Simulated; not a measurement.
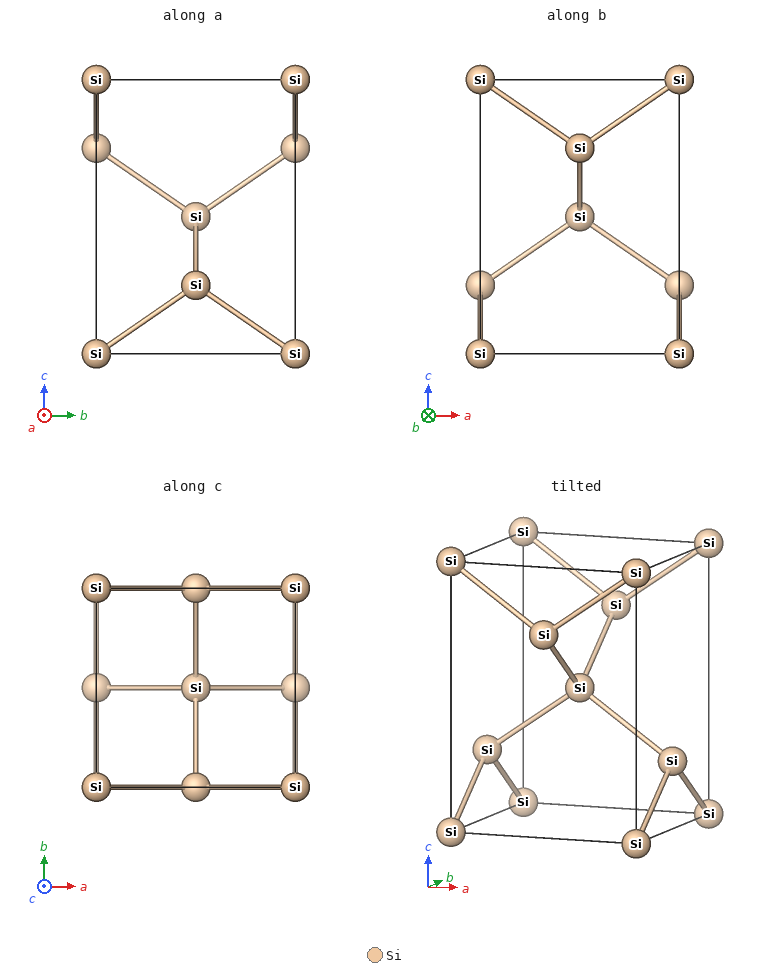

Crystal structure, ball-and-stick style, seen along the a axis, along the b axis, along the c axis and slightly off an axis. The conventional unit cell is drawn as a box.

Lattice parameters: a = 3.8497 Å, b = 3.8497 Å, c = 5.3081 Å, α = 90.000°, β = 90.000°, γ = 90.000°.

Question: Record the structure as a CIF with its space group and independent sites.

Answer:
```cif
data_structure
_symmetry_space_group_name_H-M 'I 41/a m d :1'
_symmetry_Int_Tables_number 141
_cell_length_a 3.8497
_cell_length_b 3.8497
_cell_length_c 5.3081
_cell_angle_alpha 90.000
_cell_angle_beta 90.000
_cell_angle_gamma 90.000
_cell_volume 78.67
loop_
_atom_site_label
_atom_site_type_symbol
_atom_site_symmetry_multiplicity
_atom_site_Wyckoff_symbol
_atom_site_fract_x
_atom_site_fract_y
_atom_site_fract_z
_atom_site_occupancy
Si1 Si 4 a 0.0000 0.0000 0.0000 1
```

The structure comes from a structure type filled with this element by a generator (whether the element takes this form wasn't checked). The cell was then strained or its atoms displaced on purpose. A calculation with the program used it as input.

Time and hardware: the PBE single point behind this (2 atoms in its input) took 1.3 s of wall time on 2 threads (processor not recorded). The program was a development build.
